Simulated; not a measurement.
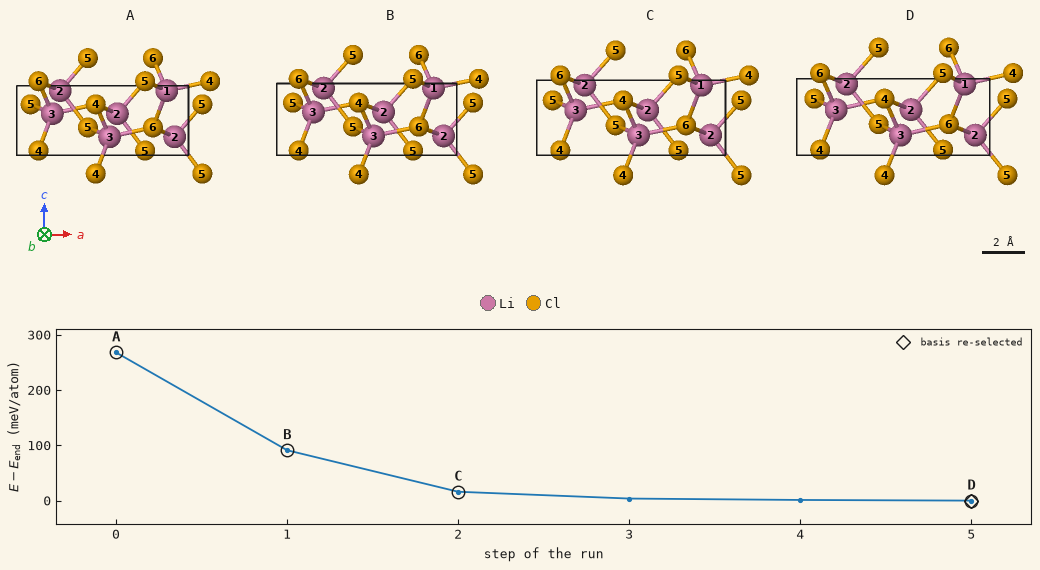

Frames of a relaxation of crystalline LiCl (a generated structure, set up in R3m) (coarse preliminary run), marked on the history of the run. Style: ball-and-stick. Shown: the conventional cell (3 times the calculation's cell), along the b axis. Lengths and directions refer to the drawn axes.

Method: DFT PBE, scalar-relativistic, plane waves, PAW.

Input
```yaml
crystal:
  lattice:
    - [4.7966712, 2.76935941, 1.11753741]
    - [-4.7966712, 2.76935941, 1.11753741]
    - [0.0, -5.53871882, 1.11753741]
  atoms:
    - { symbol: Li, position: [0.80620903, 0.185148, 0.80620903] }
    - { symbol: Li, position: [0.185148, 0.80620903, 0.80620903] }
    - { symbol: Li, position: [0.80620903, 0.80620903, 0.185148] }
    - { symbol: Cl, position: [0.19379097, 0.19379097, 0.814852] }
    - { symbol: Cl, position: [0.814852, 0.19379097, 0.19379097] }
    - { symbol: Cl, position: [0.19379097, 0.814852, 0.19379097] }
basis:
  ecutwfc: 420
kpoints:
  mp_grid: { grid: [6, 6, 6] }
hamiltonian:
  xc: pbe
scf:
  occupations: { method: gaussian, width: 0.1 }
  lower_state_search: "off"
output:
  forces: true
  stress: true
  eigenvalues: true
relax:
  adjacent_minimum: "off"
  f_tol: 0.04
  max_steps: 70
  cell: { stress_tol: 0.4 }
```

Run as
```bash
dft run input.yaml --threads 1 --pin off --max-ram 2560MiB --backend cpu --events-out ev --progress --plain --runs-dir out
```

> What happens along the run?

The largest moves relative to the cell, 0.099 Å, are those of Cl4, Cl5 and Cl6. Cl4 goes along [−1 −2 1]. Largest moves by element: Cl 0.099 Å, Li 0.058 Å. The volume changes by +39.6 %, with a = b 9.593 → 10.783 Å (+12.4 %), c 3.353 → 3.705 Å (+10.5 %). Among the contacts that change: Li1–Cl6 2.065 → 2.349 Å, Li1–Cl4 2.147 → 2.401 Å, Li1–Cl6 (another image) 2.231 → 2.482 Å. Among the angles between lasting bonds that change: Cl5–Li3–Cl6 115.7° → 109.3°, Li1–Cl4–Li2 115.7° → 121.1°, Cl4–Li3–Cl5 117.5° → 120.4°. The space group stays R3m (No. 160). Over 4 accepted moves (5 points after the start) the energy falls by 268 meV per atom. Largest force component: 0.73 eV/Å at the start, 0.0071 eV/Å at the end. The pressure goes from 18.17 to 0.12 GPa. At 1 point the geometry stayed and the basis and grid were re-selected for the new cell (energy shift of 1.2 meV per atom at most each time). The run took 45 s on 1 thread of Arm Neoverse V1, with other jobs on the host, peak memory 0.39 GiB. Energy changes below include the shifts from bases selected anew. From step 0 to 1: Cl atoms move most (0.08 Å), volume +13.9 %, energy −177 meV per atom. From step 1 to 2: Cl atoms move most (0.05 Å), volume +14.6 %, energy −75.1 meV per atom. From step 2 to 5: Cl atoms move most (0.07 Å), volume +6.9 %, energy −16.1 meV per atom.

```
step  E − E(0), meV/atom  largest force component, eV/Å  pressure, GPa  volume, Å³/atom                      note
   0                0.00                         0.7345          18.17           14.845                          
   1             -176.92                         0.4436           8.44           16.914                          
   2             -252.05                         0.2369           2.46           19.390                          
   3             -264.37                         0.0876          -0.60           21.237                          
   4             -266.91                         0.0069           0.02           20.726                          
   5             -268.11                         0.0071           0.12           20.726  same geometry, new basis
```
